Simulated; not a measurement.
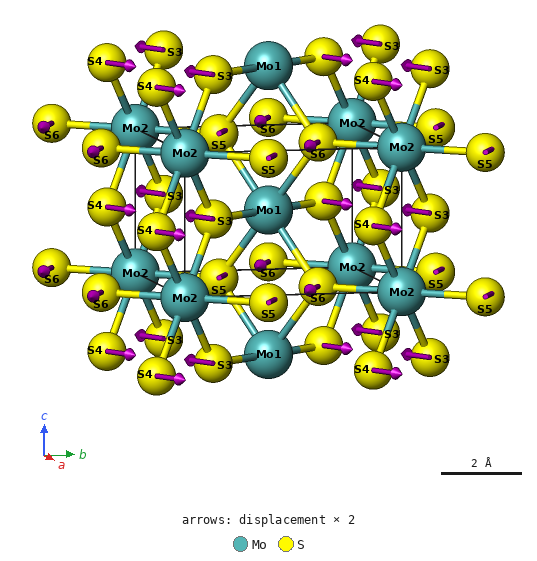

A relaxation of a crystal of MoS₂ (built on the MgF2-58 type type). The starting structure is drawn; purple arrows show the displacements (the part carried along by the change of the cell is left out), magnified 2 times.

Style: ball-and-stick. Shown: the cell of the calculation, slightly off an axis.

The calculation used DFT, PBEsol, plane waves, PAW.

The input:
```yaml
crystal:
  lattice:
    - [5.51435212, 0.0, 0.0]
    - [0.0, 5.62238128, 0.0]
    - [0.0, 0.0, 3.6718967]
  atoms:
    - { symbol: Mo, position: [0.5, 0.5, 0.5] }
    - { symbol: Mo, position: [0.0, 0.0, 0.0] }
    - { symbol: S, position: [0.785832, 0.179816, 0.5] }
    - { symbol: S, position: [0.214168, 0.820184, 0.5] }
    - { symbol: S, position: [0.285832, 0.320184, 0.0] }
    - { symbol: S, position: [0.714168, 0.679816, 0.0] }
kpoints:
  mp_grid: { grid: [4, 4, 6] }
hamiltonian:
  xc: pbesol
scf:
  occupations: { method: fermi_dirac, width: 0.03 }
relax:
  f_tol: 0.01
  cell: {}
  max_steps: 120
output:
  write_density: true
  write_potential: true
  elf: true
  volumetric_format: npy
```

Launched with:
```bash
dft run input.yaml --threads 2 --pin off --max-ram 29491MiB --backend cpu --events-out ev --progress --plain --runs-dir out
```

**Atoms of which element are displaced furthest, and by how much?**

Sulfur: up to 0.58 Å, against 0.00 Å for molybdenum.

**What did the optimiser do to the structure, and how much energy did it gain?**

The energy falls by 1.554 eV per cell of the calculation in 10 accepted moves (13 points after the start). Largest force component: 0.37 eV/Å at the start, 0.0002 eV/Å at the end. Pressure: −4.43 GPa at the start and 0.00 GPa at the end. The line search rejected the trial step at point 6 of the run, counted from 0. The SCF was repeated twice at an unchanged geometry on a basis and grid sized afresh for the cell, which shifted the energy by 1.2 meV per cell of the calculation at most. The largest moves relative to the cell, 0.58 Å, are those of S3, S4, S5 and S6. S6 goes along [2 −1 0]. Mo stays in place. The volume changes by −16.3 %, with a 5.514 → 5.166 Å (−6.3 %), b 5.622 → 5.948 Å (+5.8 %), c 3.672 → 3.101 Å (−15.5 %). Near-neighbour distances that change, for instance: S3–S4 3.745 → 2.503 Å, Mo1–S3 2.393 → 2.365 Å, Mo1–S5 2.406 → 2.390 Å. Among the angles between lasting bonds that change: Mo2–S3–Mo2 99.5° → 80.9°, S5–Mo1–S6 80.5° → 99.1°, S5–Mo1–S5 99.5° → 80.9°. The space group stays Pnnm (No. 58).

The PBEsol relaxation behind this (6 atoms in its input) needed 47 s on 2 threads of AMD EPYC 7R13 (Zen 3), with a peak memory of 0.47 GiB. The host was shared, so the time is rough. The program was a development build.
